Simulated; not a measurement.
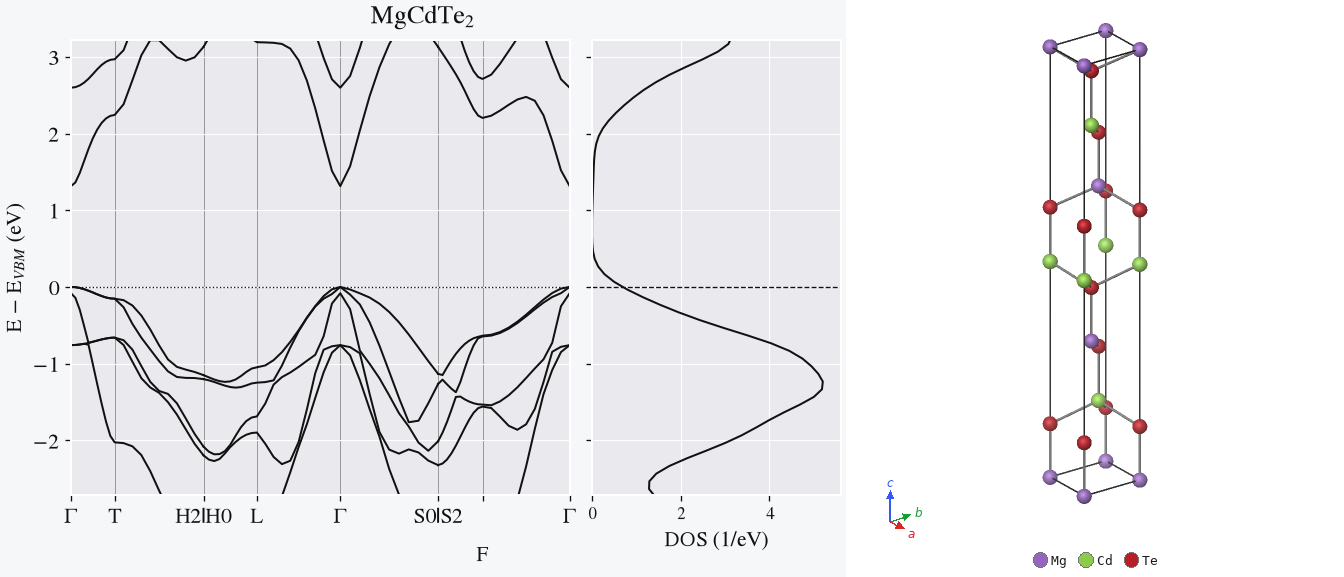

Band structure and density of states, beside the structure. Energies are counted from the top of the valence band. The DOS curve is built from the levels of the k mesh with Gaussians 0.55 eV wide, which also blur the band edges; ripples of that width can come from the mesh.

System: MgCdTe2 (ordered alloy on zincblende lattice), space group R3m (No. 160), 4 atoms in the primitive cell, relaxed with r2SCAN.

```cif
data_structure
_symmetry_space_group_name_H-M 'P 1'
_symmetry_Int_Tables_number 1
_cell_length_a 7.9611
_cell_length_b 7.9611
_cell_length_c 7.9611
_cell_angle_alpha 33.655
_cell_angle_beta 33.655
_cell_angle_gamma 33.655
_cell_volume 138.06
loop_
_atom_site_label
_atom_site_type_symbol
_atom_site_fract_x
_atom_site_fract_y
_atom_site_fract_z
_atom_site_occupancy
Mg1 Mg 0.00083 0.00083 0.00083 1
Cd1 Cd 0.49947 0.49947 0.49947 1
Te1 Te 0.37332 0.37332 0.37332 1
Te2 Te 0.87639 0.87639 0.87639 1
```

Method: PBE, built-in PAW set, no spin polarisation, no spin-orbit coupling, 6×6×6 k mesh, 420 eV cutoff.

### Metal, semiconductor or insulator, and what is the gap?

The bands leave a gap. The gap along this path is 1.31 eV and direct: both edges lie at Γ.

### How many bands meet at the valence-band top?

Two bands meet at the valence-band top at Γ: it is doubly degenerate (spin aside). The next level lies only 0.08 eV lower.

Spin-orbit coupling is left out, which matters for Te. LDA, GGA and most meta-GGA functionals understate gaps. The cell was built by a generator and needn't be a form met in nature. In reduced coordinates of the cell that was run, L is (0.5, 0, 0) and F is (0.5, 0.5, 0).

The PBE band structure behind this (4 atoms in its input) took 20 s of wall time on 2 threads of Arm Neoverse V1, with a peak memory of 0.53 GiB. Command: `dft run input.yaml --threads 2 --pin off --max-ram 2211MiB --backend cpu --events-out ev --progress --plain --runs-dir out`. The host was shared, so the time is rough. The program was a development build.
